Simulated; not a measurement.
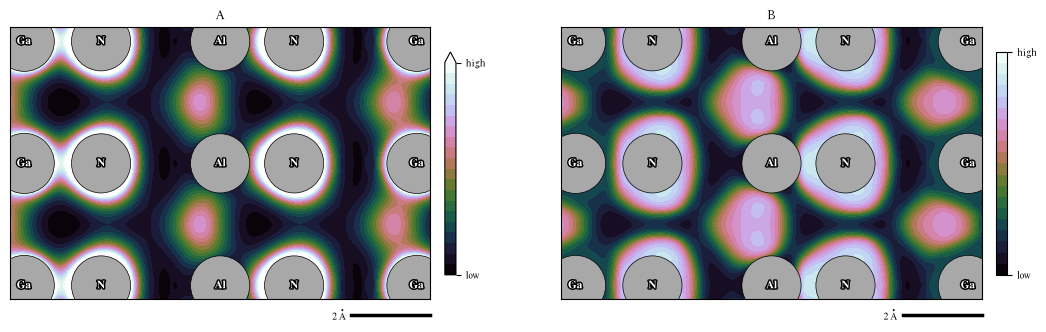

Al₃GaN₄: 2 fields on the (11̄0) plane of the conventional cell, with unlabelled colour scales. Grey discs cover the atomic cores.

Space group P3m1; a structure generated by program, which may or may not match a known phase; changed on purpose from its base cell (volume × 0.94, shape and atoms relaxed); computed pressure about 13 GPa in this cell.

Computed with an electronic-structure code, DFT PBE, scalar-relativistic, plane waves, PAW.

Question: Which field does each panel show? The fields are: electron localisation function and valence pseudo-density.

Answer: Panel A: valence pseudo-density. Panel B: electron localisation function. From the grid: Al–N (1.87 Å): the density is about 0.71 e/Å³ at the midpoint; the ELF peaks at about 0.90 in the valence shell of N, 0.7 Å from its nucleus, and is about 0.90 at the midpoint. Ga–N (1.94 Å): ρ is about 0.75 e/Å³ halfway; the ELF peaks at about 0.85 in the valence shell of N, 0.6 Å from its nucleus, and is about 0.45 at the midpoint.

Cost: the PBE fixed-volume relaxation behind this (8 atoms in its input) took 17 s on 4 threads of Arm Neoverse V2, with a peak memory of 0.47 GiB. Command: `dft run input.yaml --threads 4 --pin off --max-ram 8192MiB --backend cpu --events-out ev --progress --plain --runs-dir out`. The host was shared, and the program was a development build.
